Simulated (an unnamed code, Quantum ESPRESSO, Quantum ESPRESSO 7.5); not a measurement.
## Ballistic transmission: Ru chain with one Si atom in line

Aim: the zero-bias transmission with pwcond for this junction: Ru chain with one Si atom in line.

Method: plane-wave DFT, PBE, GBRV ultrasoft pseudopotentials (cross-check by the unnamed code with PAW datasets), in Quantum ESPRESSO 7.5.

## (1) The starting structure

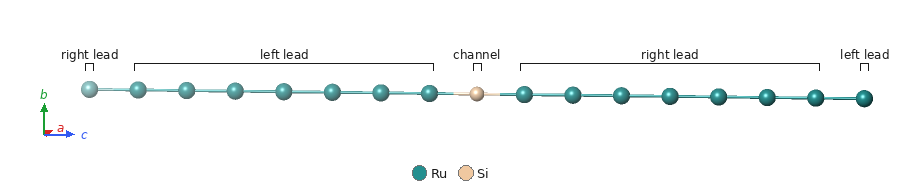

The starting structure, seen from the side, with the c axis across the page (ruthenium teal, silicon light orange). Some periodic images of atoms are drawn too.

The cell holds 15 atoms: 14 Ru and 1 Si. Cell: a = 7.500 Å, b = 7.500 Å, c = 33.646 Å, α = 90.0°, β = 90.0°, γ = 90.0°. Regions: left lead, 7 atoms (7 Ru); channel, 1 atom (1 Si); right lead, 7 atoms (7 Ru). Vacuum lies along a and b. The structure is stacked along c, and the current runs across the ab planes.

## (2) SCF with pw.x

One periodic cell holds a stretch of lead, the junction and more lead; the atoms stay as built.

The input, scf.in:

```
&control
  prefix = 'scf'
  outdir = './out'
  pseudo_dir = './pseudo'
  calculation = 'scf'
  tprnfor = .true.
/
&system
  ibrav = 0
  nat = 15
  ntyp = 2
  ecutwfc = 34
  ecutrho = 170
  occupations = 'smearing'
  smearing = 'mv'
  degauss = 0.01
/
&electrons
  conv_thr = 1e-07
  mixing_beta = 0.25
  electron_maxstep = 120
  mixing_mode = 'local-TF'
/
ATOMIC_SPECIES
  Ru  101.0700  ru_pbe_v1.2.uspp.F.UPF
  Si  28.0850  si_pbe_v1.uspp.F.UPF
CELL_PARAMETERS angstrom
  7.50000000000000 0.00000000000000 0.00000000000000
  0.00000000000000 7.50000000000000 0.00000000000000
  0.00000000000000 0.00000000000000 33.64600000000000
ATOMIC_POSITIONS crystal
  Ru  0.500000000000 0.500000000000 0.000000000000
  Ru  0.500000000000 0.500000000000 0.066872733757
  Ru  0.500000000000 0.500000000000 0.133745467515
  Ru  0.500000000000 0.500000000000 0.200618201272
  Ru  0.500000000000 0.500000000000 0.267490935029
  Ru  0.500000000000 0.500000000000 0.334363668787
  Ru  0.500000000000 0.500000000000 0.401236402544
  Si  0.500000000000 0.500000000000 0.466563633121
  Ru  0.500000000000 0.500000000000 0.531890863699
  Ru  0.500000000000 0.500000000000 0.598763597456
  Ru  0.500000000000 0.500000000000 0.665636331213
  Ru  0.500000000000 0.500000000000 0.732509064971
  Ru  0.500000000000 0.500000000000 0.799381798728
  Ru  0.500000000000 0.500000000000 0.866254532485
  Ru  0.500000000000 0.500000000000 0.933127266243
K_POINTS automatic
  1 1 3 0 0 0
```

Started as:

```
$ OMP_NUM_THREADS=1 mpirun -n 4 pw.x -nk 1 -in scf.in > scf.out
```

The program printed:

```text
Program PWSCF v.7.5 starts
[citation notice left out]

     Parallel version (MPI & OpenMP), running on       4 processor cores
     Number of MPI processes:                 4
     Threads/MPI process:                     1

     MPI processes distributed on     1 nodes
[...]
Current dimensions of program PWSCF are:
     Max number of different atomic species (ntypx) = 10
     Max number of k-points (npk) =  40000
     Max angular momentum in pseudopotentials (lmaxx) =  4
     Message from routine setup:
     using ibrav=0 with symmetry is DISCOURAGED, use correct ibrav instead

     R & G space division:  proc/nbgrp/npool/nimage =       4
     Subspace diagonalization in iterative solution of the eigenvalue problem:
     a serial algorithm will be used

     Parallelization info
     --------------------
     sticks:   dense  smooth     PW     G-vecs:    dense   smooth      PW
     Min         677     544    138               119563    85516   10882
     Max         678     545    139               119588    85529   10895
     Sum        2709    2177    553               478283   342085   43551

     Using Slab Decomposition

     bravais-lattice index     =            0
     lattice parameter (alat)  =      14.1729  a.u.
     unit-cell volume          =   12771.8135 (a.u.)^3
     number of atoms/cell      =           15
     number of atomic types    =            2
     number of electrons       =       228.00
     number of Kohn-Sham states=          137
     kinetic-energy cutoff     =      34.0000  Ry
     charge density cutoff     =     170.0000  Ry
     scf convergence threshold =      1.0E-07
     mixing beta               =       0.2500
     number of iterations used =            8  local-TF  mixing
     Exchange-correlation= SLA  PW   PBE  PBE
                           (   1   4   3   4   0   0   0)

     celldm(1)=  14.172946  celldm(2)=   0.000000  celldm(3)=   0.000000
     celldm(4)=   0.000000  celldm(5)=   0.000000  celldm(6)=   0.000000

     crystal axes: (cart. coord. in units of alat)
               a(1) = (   1.000000   0.000000   0.000000 )
               a(2) = (   0.000000   1.000000   0.000000 )
               a(3) = (   0.000000   0.000000   4.486133 )

     reciprocal axes: (cart. coord. in units 2 pi/alat)
               b(1) = (  1.000000  0.000000  0.000000 )
               b(2) = (  0.000000  1.000000  0.000000 )
               b(3) = (  0.000000  0.000000  0.222909 )

     PseudoPot. # 1 for Ru read from file:
     ./pseudo/ru_pbe_v1.2.uspp.F.UPF
     Pseudo is Ultrasoft + core correction, Zval = 16.0
     Generated by new atomic code, or converted to UPF format
     Using radial grid of  967 points,  6 beta functions with:
                l(1) =   0
                l(2) =   0
                l(3) =   1
                l(4) =   1
                l(5) =   2
                l(6) =   2
     Q(r) pseudized with  8 coefficients,  rinner =    1.300   1.300   1.300
                                                       1.300   1.300

     PseudoPot. # 2 for Si read from file:
     ./pseudo/si_pbe_v1.uspp.F.UPF
     Pseudo is Ultrasoft + core correction, Zval =  4.0
     Generated by new atomic code, or converted to UPF format
     Using radial grid of  899 points,  6 beta functions with:
                l(1) =   0
                l(2) =   0
                l(3) =   1
                l(4) =   1
                l(5) =   2
                l(6) =   2
     Q(r) pseudized with  8 coefficients,  rinner =    0.900   0.900   0.900
                                                       0.900   0.900

     atomic species   valence    mass     pseudopotential
     Ru               16.00   101.07000     Ru( 1.00)
     Si                4.00    28.08500     Si( 1.00)

      8 Sym. Ops. (no inversion) found

   Cartesian axes

     site n.     atom                  positions (alat units)
         1        Ru     tau(   1) = (   0.5000000   0.5000000   0.0000000  )
         2        Ru     tau(   2) = (   0.5000000   0.5000000   0.3000000  )
         3        Ru     tau(   3) = (   0.5000000   0.5000000   0.6000000  )
         4        Ru     tau(   4) = (   0.5000000   0.5000000   0.9000000  )
         5        Ru     tau(   5) = (   0.5000000   0.5000000   1.2000000  )
         6        Ru     tau(   6) = (   0.5000000   0.5000000   1.5000000  )
         7        Ru     tau(   7) = (   0.5000000   0.5000000   1.8000000  )
         8        Si     tau(   8) = (   0.5000000   0.5000000   2.0930667  )
         9        Ru     tau(   9) = (   0.5000000   0.5000000   2.3861333  )
        10        Ru     tau(  10) = (   0.5000000   0.5000000   2.6861333  )
        11        Ru     tau(  11) = (   0.5000000   0.5000000   2.9861333  )
        12        Ru     tau(  12) = (   0.5000000   0.5000000   3.2861333  )
        13        Ru     tau(  13) = (   0.5000000   0.5000000   3.5861333  )
        14        Ru     tau(  14) = (   0.5000000   0.5000000   3.8861333  )
        15        Ru     tau(  15) = (   0.5000000   0.5000000   4.1861333  )

     number of k points=     2  Marzari-Vanderbilt smearing, width (Ry)=  0.0100
                       cart. coord. in units 2pi/alat
        k(    1) = (   0.0000000   0.0000000   0.0000000), wk =   0.6666667
        k(    2) = (   0.0000000   0.0000000   0.0743030), wk =   1.3333333

     Dense  grid:   478283 G-vectors     FFT dimensions: (  60,  60, 270)

     Smooth grid:   342085 G-vectors     FFT dimensions: (  54,  54, 240)

     Estimated max dynamical RAM per process >     596.36 MB

     Estimated total dynamical RAM >       2.33 GB

     Initial potential from superposition of free atoms

     starting charge     213.9991, renormalised to     228.0000

     negative rho (up, down):  1.052E+00 0.000E+00
     Starting wfcs are  186 randomized atomic wfcs

     total cpu time spent up to now is        5.4 secs

     per-process dynamical memory:   165.1 Mb

     Self-consistent Calculation

     iteration #  1     ecut=    34.00 Ry     beta= 0.25
     Davidson diagonalization with overlap
     ethr =  1.00E-02,  avg # of iterations =  3.5

     negative rho (up, down):  1.356E+00 0.000E+00

     total cpu time spent up to now is       19.7 secs

     total energy              =   -2727.33030500 Ry
     estimated scf accuracy    <     165.81268246 Ry

     iteration #  2     ecut=    34.00 Ry     beta= 0.25
[...]
negative rho (up, down):  1.683E+00 0.000E+00

[...]
total energy              =   -2724.33585499 Ry
     estimated scf accuracy    <      30.69890319 Ry

[...]
total energy              =   -2726.38947744 Ry
     estimated scf accuracy    <      17.23865158 Ry

     iteration # 12     ecut=    34.00 Ry     beta= 0.25
[...]
negative rho (up, down):  1.273E+00 0.000E+00

[...]
total energy              =   -2726.23443953 Ry
     estimated scf accuracy    <      16.03058110 Ry

[... 25 further iterations ...]
     iteration # 38     ecut=    34.00 Ry     beta= 0.25
[...]
negative rho (up, down):  9.880E-01 0.000E+00

[...]
total energy              =   -2724.85248731 Ry
     estimated scf accuracy    <       0.00002012 Ry

     iteration # 39     ecut=    34.00 Ry     beta= 0.25
[...]
negative rho (up, down):  9.880E-01 0.000E+00

[...]
total energy              =   -2724.85248718 Ry
     estimated scf accuracy    <       0.00002291 Ry

     iteration # 40     ecut=    34.00 Ry     beta= 0.25
[...]
negative rho (up, down):  9.879E-01 0.000E+00

[...]
total energy              =   -2724.85248602 Ry
     estimated scf accuracy    <       0.00001543 Ry

     iteration # 41     ecut=    34.00 Ry     beta= 0.25
[...]
negative rho (up, down):  9.879E-01 0.000E+00

[...]
total energy              =   -2724.85248557 Ry
     estimated scf accuracy    <       0.00000766 Ry

     iteration # 42     ecut=    34.00 Ry     beta= 0.25
[...]
negative rho (up, down):  9.879E-01 0.000E+00

[...]
total energy              =   -2724.85248529 Ry
     estimated scf accuracy    <       0.00000471 Ry

     iteration # 43     ecut=    34.00 Ry     beta= 0.25
[...]
negative rho (up, down):  9.880E-01 0.000E+00

[...]
total energy              =   -2724.85248581 Ry
     estimated scf accuracy    <       0.00000044 Ry

     iteration # 44     ecut=    34.00 Ry     beta= 0.25
[...]
negative rho (up, down):  9.880E-01 0.000E+00

[...]
total energy              =   -2724.85248647 Ry
     estimated scf accuracy    <       0.00000039 Ry

     iteration # 45     ecut=    34.00 Ry     beta= 0.25
[...]
negative rho (up, down):  9.880E-01 0.000E+00

[...]
total energy              =   -2724.85248669 Ry
     estimated scf accuracy    <       0.00000029 Ry

     iteration # 46     ecut=    34.00 Ry     beta= 0.25
[...]
negative rho (up, down):  9.880E-01 0.000E+00

[...]
total energy              =   -2724.85248659 Ry
     estimated scf accuracy    <       0.00000017 Ry

     iteration # 47     ecut=    34.00 Ry     beta= 0.25
[...]
negative rho (up, down):  9.880E-01 0.000E+00

[...]
End of self-consistent calculation

          k = 0.0000 0.0000 0.0000 ( 42759 PWs)   bands (ev):

   -74.4825 -74.4808 -74.4512 -74.4173 -74.3501 -74.3065 -74.2708 -74.2250
   -74.1649 -74.0909 -74.0566 -74.0393 -73.7546 -73.7543 -46.0544 -45.9777
   -45.8509 -45.6745 -45.4209 -45.1545 -44.8938 -44.6191 -44.3294 -44.2162
   -44.2162 -44.2158 -44.2158 -44.1835 -44.1835 -44.1577 -44.1577 -44.1063
   -44.1063 -44.0795 -44.0795 -44.0592 -44.0517 -44.0517 -44.0133 -44.0133
   -43.9674 -43.9674 -43.9085 -43.9085 -43.8826 -43.8826 -43.8755 -43.8701
   -43.8701 -43.7239 -43.6119 -43.6039 -43.6039 -43.6038 -43.6038 -43.5430
    -9.1124  -7.3764  -7.2079  -6.5750  -6.3791  -5.8379  -5.8379  -5.7091
    -5.7091  -5.5213  -5.5213  -5.2087  -5.2087  -5.1884  -5.0819  -4.8920
    -4.8920  -4.3938  -4.3938  -4.0693  -4.0693  -3.6010  -3.5265  -3.3653
    -3.3653  -3.3518  -3.3427  -3.3099  -3.3012  -3.2423  -3.2341  -3.1995
    -3.1383  -3.1310  -3.1028  -3.0916  -3.0916  -2.9972  -2.9904  -2.9423
    -2.8438  -2.8381  -2.7625  -2.6889  -2.6836  -2.5142  -2.5101  -2.4308
    -2.3529  -2.3490  -2.3256  -2.2180  -2.1985  -2.1985  -2.1835  -2.1808
    -2.0838  -2.0811  -2.0350  -2.0350  -1.9770  -1.9756  -1.9063  -1.9050
    -1.8705  -1.8527  -1.8517  -1.4865  -1.4273  -1.2665  -1.0492  -1.0492
    -0.8708  -0.8708  -0.8578  -0.5771  -0.3852  -0.2499  -0.0169  -0.0169
     0.0904

          k = 0.0000 0.0000 0.0743 ( 42766 PWs)   bands (ev):

   -74.4825 -74.4808 -74.4512 -74.4173 -74.3501 -74.3065 -74.2708 -74.2251
   -74.1649 -74.0909 -74.0567 -74.0394 -73.7546 -73.7543 -46.0544 -45.9777
   -45.8509 -45.6747 -45.4207 -45.1549 -44.8934 -44.6196 -44.3288 -44.2162
   -44.2162 -44.2158 -44.2158 -44.1835 -44.1835 -44.1576 -44.1576 -44.1063
   -44.1063 -44.0795 -44.0795 -44.0600 -44.0517 -44.0517 -44.0133 -44.0133
   -43.9674 -43.9674 -43.9085 -43.9085 -43.8827 -43.8827 -43.8744 -43.8702
   -43.8702 -43.7247 -43.6113 -43.6039 -43.6039 -43.6038 -43.6038 -43.5432
    -9.1124  -7.4081  -7.1103  -6.7943  -6.0859  -5.8362  -5.8362  -5.7160
    -5.7160  -5.6158  -5.5061  -5.5061  -5.2370  -5.2370  -4.8438  -4.8438
    -4.6157  -4.4768  -4.4768  -4.0809  -3.9531  -3.9531  -3.5372  -3.5372
    -3.3517  -3.3426  -3.3104  -3.3017  -3.2412  -3.2331  -3.2100  -3.1396
    -3.1322  -3.1110  -3.1007  -2.9952  -2.9885  -2.9238  -2.8796  -2.8796
    -2.8470  -2.8410  -2.7728  -2.6848  -2.6798  -2.5903  -2.5195  -2.5151
    -2.4762  -2.4762  -2.4040  -2.3465  -2.3430  -2.1925  -2.1894  -2.0735
    -2.0714  -2.0449  -1.9848  -1.9830  -1.9025  -1.9014  -1.8975  -1.8537
    -1.8528  -1.7453  -1.7453  -1.6548  -1.3309  -1.3309  -1.3300  -1.0717
    -0.8754  -0.6436  -0.6003  -0.6003  -0.5434  -0.3801  -0.2243  -0.2243
     0.3823

     the Fermi energy is    -2.0299 ev

!    total energy              =   -2724.85248643 Ry
     estimated scf accuracy    <       0.00000006 Ry
     smearing contrib. (-TS)   =      -0.00640857 Ry
     internal energy E=F+TS    =   -2724.84607786 Ry

     The total energy is F=E-TS. E is the sum of the following terms:
     one-electron contribution =   -3931.86191804 Ry
     hartree contribution      =    1928.41190150 Ry
     xc contribution           =    -364.50980278 Ry
     ewald contribution        =    -356.88625854 Ry

     convergence has been achieved in  47 iterations

     negative rho (up, down):  9.880E-01 0.000E+00

     Forces acting on atoms (cartesian axes, Ry/au):

     atom    1 type  1   force =     0.00000000    0.00000000   -0.00623222
     atom    2 type  1   force =     0.00000000    0.00000000    0.01772668
     atom    3 type  1   force =     0.00000000    0.00000000   -0.02344363
     atom    4 type  1   force =     0.00000000    0.00000000    0.01246288
     atom    5 type  1   force =     0.00000000    0.00000000    0.01949307
     atom    6 type  1   force =     0.00000000    0.00000000   -0.02685180
     atom    7 type  1   force =     0.00000000    0.00000000   -0.06435911
     atom    8 type  2   force =     0.00000000    0.00000000    0.00000196
     atom    9 type  1   force =     0.00000000    0.00000000    0.06437975
     atom   10 type  1   force =     0.00000000    0.00000000    0.02685746
     atom   11 type  1   force =     0.00000000    0.00000000   -0.01944708
     atom   12 type  1   force =     0.00000000    0.00000000   -0.01244118
     atom   13 type  1   force =     0.00000000    0.00000000    0.02342848
     atom   14 type  1   force =     0.00000000    0.00000000   -0.01777283
     atom   15 type  1   force =     0.00000000    0.00000000    0.00619754

     Total force =     0.112265     Total SCF correction =     0.000731

[...]
=------------------------------------------------------------------------------=
   JOB DONE.
=------------------------------------------------------------------------------=
```

Run time: 8.1 min. Hardware: 4 MPI ranks of Arm Neoverse V1, shared host; peak memory 2.4 GiB; 32 min of CPU time.

Numbers from this step:

```
free energy  : -37073.5067 eV
Fermi energy : -2.030 eV
```

The program's own clock; routines nest. Time by routine:

| routine | wall time (s) | calls |
| --- | --- | --- |
| PWSCF | 486.7 | 1 |
| electrons | 478.6 | 1 |
| c_bands | 319.8 | 47 |
| cegterg | 314.7 | 94 |
| h_psi | 189.9 | 287 |
| fftw | 151.9 | 66710 |
| vloc_psi | 129.8 | 287 |
| sum_band | 87.63 | 47 |
| calbec | 44.32 | 389 |
| newd | 38.52 | 48 |
| h_psi:calbec | 29.28 | 287 |
| add_vuspsi | 28.92 | 287 |
| s_psi | 28.9 | 287 |
| mix_rho | 28.75 | 47 |

The run needed 47 iterations to bring the estimated error under 1e-07 Ry; the largest force on any atom, held or free, is 1.66 eV/Å.

[end of part 1 of 4]

[Logs are printed without paths, hosts, clocks, repeated set-up lines and the standing remarks that a program may print on its own settings, such as how far it seeks lower states.]

[Hosts, paths, dates, database ids (printed as entryN), source tags and the programs' standing remarks are cut or masked in the printed files.]

[Maps of the electrostatic potential energy from the unnamed code leave out the sawtooth potential of an applied field or a dipole correction, so their vacuum need not be flat; planar profiles and work functions include it.]
